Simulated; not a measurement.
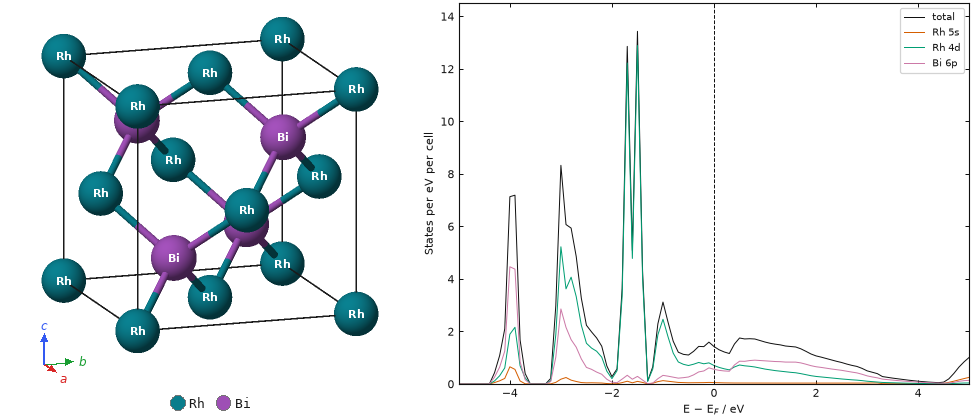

Density of states, beside the structure. Energies are counted from the Fermi level. The partial curves are projected on Löwdin-orthogonalised atomic shells.

The material is BiRh, space group F-43m, 2 atoms in the cell, zincblende type.

Level of theory: DFT PBE, spin-orbit coupling, plane waves, PAW, 10×10×10 k mesh, 420 eV cutoff, Gaussian smearing of 0.05 eV.

What is the density of states at the Fermi level?

Answer. It is a metal. The density of states at the Fermi level is about 1.4 per eV and cell (mean within 0.25 eV), or 0.7 per atom.

Where is the centre of the Rh 4d band?

Answer. Over the range shown, the centre of the Rh 4d weight lies 1.5 eV below the Fermi level, and about 85 % of the shell is filled.

The structure was built from a prototype or by substitution, so it need not be a known phase.

Run time: the PBE single point with spin-orbit coupling behind this (2 atoms in its input) took 19 s of wall time on 2 threads of Arm Neoverse V2, with a peak memory of 0.57 GiB. The host was shared, so the time is rough. The program was a development build.
